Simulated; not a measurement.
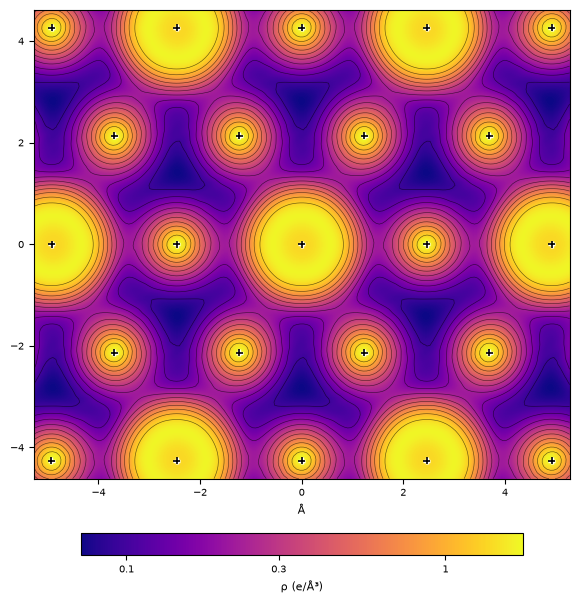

The valence charge density (pseudo) on a plane through atoms (crosses mark nuclei in the plane).

Theory: DFT, PBEsol, plane waves, PAW.

Candidates:
A. LaH$_{3}$, a = 4.92 Å, b = 4.92 Å, c = 4.92 Å, α = 60.00°, β = 60.00°, γ = 60.00°. Space group Pm-3m; a cell that goes back to a database of computed crystals (as listed there, or changed since), not necessarily the ambient phase; started from the BiI3-148 prototype, which need not be the ambient phase.
B. Si$_{2}$Mo, a = 6.88 Å, b = 6.88 Å, c = 3.15 Å, α = 90.00°, β = 90.00°, γ = 119.97°. Space group P-62m; a cell that goes back to a database of computed crystals (as listed there, or changed since), not necessarily the ambient phase; started from the K2O-143 prototype, which need not be the ambient phase; computed without spin polarisation.
C. CdSnAs$_{2}$, a = 8.57 Å, b = 7.42 Å, c = 7.04 Å, α = 90.00°, β = 90.01°, γ = 90.00°. Space group Pmc2₁; started from the II-IV-V2 ordering on wurtzite lattice prototype, which need not be the ambient phase; changed on purpose from its base cell (shaken).

Question: Which candidate gave the map?

Answer: Candidate A: LaH$_{3}$ on the (100) plane of the calculation cell, which holds La and H. La–H (2.46 Å): ρ at the midpoint is about 0.35 e/Å³.

Time and hardware: 3 timed runs behind this (PBEsol relaxation; inputs of 8 to 16 atoms) took 27 to 89 s of wall time each, on 2 threads of AMD EPYC 7R13 (Zen 3), plus one NVIDIA H100 GPU for one of the runs. Launch command of the longest: `dft run input.yaml --threads 2 --pin off --max-ram 29491MiB --backend cpu --events-out ev --progress --plain --runs-dir out`. The hosts were shared with other jobs. The program was a development build.
